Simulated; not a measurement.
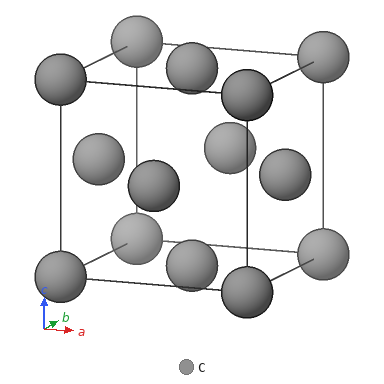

System: C, space group Fm-3m (No. 225). The picture shows the conventional cell.

Structure:
```cif
data_structure
_symmetry_space_group_name_H-M 'P 1'
_symmetry_Int_Tables_number 1
_cell_length_a 2.2656
_cell_length_b 2.2656
_cell_length_c 2.2656
_cell_angle_alpha 60.000
_cell_angle_beta 60.000
_cell_angle_gamma 60.000
_cell_volume 8.22
loop_
_atom_site_label
_atom_site_type_symbol
_atom_site_fract_x
_atom_site_fract_y
_atom_site_fract_z
_atom_site_occupancy
C1 C 0.00000 0.00000 0.00000 1
```

Input of one of the runs behind the figure:
```
crystal:
  lattice:
    - [0.0, 1.5803365657, 1.5803365657]
    - [1.5803365657, 0.0, 1.5803365657]
    - [1.5803365657, 1.5803365657, 0.0]
  atoms:
    - { symbol: C, position: [0.0, 0.0, 0.0] }
hamiltonian:
  xc: blyp
  pseudopotentials:
    kind: paw
    paw:
      C: "pseudopotentials/C.paw"
basis:
  ecutwfc: 420
  fft_grid_basis: typed
kpoints:
  mp_grid: { grid: [19, 19, 19], shift: [0, 0, 0] }
magnetization:
  spin_polarized: false
scf:
  occupations: { method: fermi_dirac, width: 0.1 }
  lower_state_search: "off"
output:
  stress: true
```

Computed with an electronic-structure code: plane-wave DFT, scalar-relativistic PAW made under PBE with cores redone for the functional, no dispersion; the given relaxed cell is scaled uniformly, energy at zero smearing counts from the unscaled cell, pressure at the given Fermi-Dirac smearing is positive in compression. Level: BLYP, no spin polarisation.

wave cutoff 420 eV; smearing width 0.1 eV; k mesh 19×19×19.

V(given) is 8.22 Å³/atom.

Predict the energy change per atom against V/V(given). The V/V(given) takes the values 0.88, 0.92, 0.96, 1.00, 1.04, 1.08, 1.12.

A third-order Birch–Murnaghan fit gives V0 = 8.21 Å³/atom, B0 = 119 GPa and B′ = 3.4. The energy change per atom is 51.49 meV at V/V(given) 0.88 and 38.19 meV at 1.12; the lowest computed point is at V/V(given) 1.00 (0.00 meV).

```json
{"V/V(given)": "0.88", "energy change per atom (meV)": "51.49"}
{"V/V(given)": "0.92", "energy change per atom (meV)": "21.23"}
{"V/V(given)": "0.96", "energy change per atom (meV)": "4.75"}
{"V/V(given)": "1.00", "energy change per atom (meV)": "0.00"}
{"V/V(given)": "1.04", "energy change per atom (meV)": "5.04"}
{"V/V(given)": "1.08", "energy change per atom (meV)": "18.20"}
{"V/V(given)": "1.12", "energy change per atom (meV)": "38.19"}
```

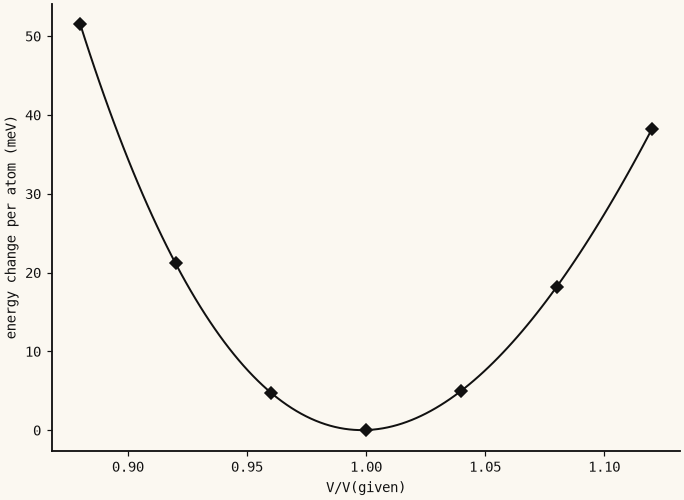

Cost: 7 timed runs behind this (BLYP equation of state) took 0.54 to 0.74 s of wall time each (median 0.55 s), on 2 threads of Arm Neoverse V2. The hosts were shared, so the times are rough. The program was a development build.
